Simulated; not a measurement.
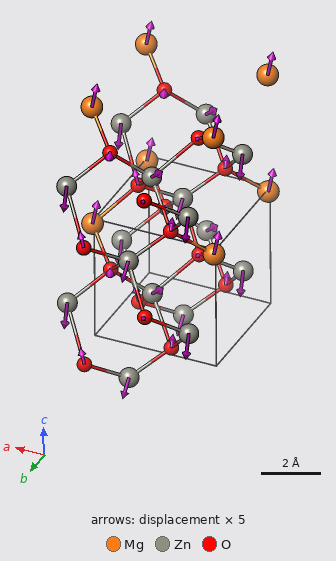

A relaxation of solid MgZn3O4 (built on the CdHg3Te4-215 type type). The starting structure is drawn; purple arrows show the displacements (the part carried along by the change of the cell is left out), 5 times their true length.

Style: ball-and-stick. Shown: the cell of the calculation, repeated 1 × 2 × 2 with one cell outlined, from a free direction.

Case: shaken.

The calculation used an electronic-structure code, DFT, PBEsol, plane waves, PAW. (plane-wave cutoff 420 eV; k-point mesh 4 × 4 × 4; occupations fermi dirac; smearing width 0.05 eV; no spin polarisation; cell and atoms relaxed; force threshold 0.01 eV/Å; at most 120 steps)

Question: What did the optimiser do to the structure, and how much energy did it gain?

Answer: Over 5 accepted moves (7 points after the start) the energy falls by 1.113 eV per cell of the calculation. Largest force component: 2.6 eV/Å at the start, 0.00028 eV/Å at the end. Pressure: 3.21 GPa at the start and 0.00 GPa at the end. The SCF was repeated twice at an unchanged geometry on a basis and grid sized afresh for the cell, which shifted the energy by 3.6 meV per cell of the calculation at most. The atom that moves furthest relative to the cell is a Zn atom (0.20 Å roughly along −c). Largest moves by element: Zn 0.20 Å, Mg 0.19 Å, O 0.12 Å. The volume changes by −1.4 %, with a 4.594 → 4.553 Å (−0.9 %), b 4.510 → 4.549 Å (+0.9 %), c 4.619 → 4.553 Å (−1.4 %), β 89.7° → 90.0°, γ 91.9° → 90.0°. Near-neighbour distances that change, for instance: O–Zn 2.255 → 1.972 Å, O–Zn 1.766 → 1.972 Å, O–Zn 2.130 → 1.972 Å, Mg–O 1.814 → 1.966 Å. Among the angles between lasting bonds that change: O–Zn–O 96.6° → 109.3°, O–Zn–O 119.6° → 109.8°, Zn–O–Zn 100.4° → 109.3°. The space group (tolerance 0.01 Å) goes from P1 (No. 1) to P-43m (No. 215). The run took 34 s on 4 threads of Arm Neoverse V1, on a shared host, peak memory 0.44 GiB.
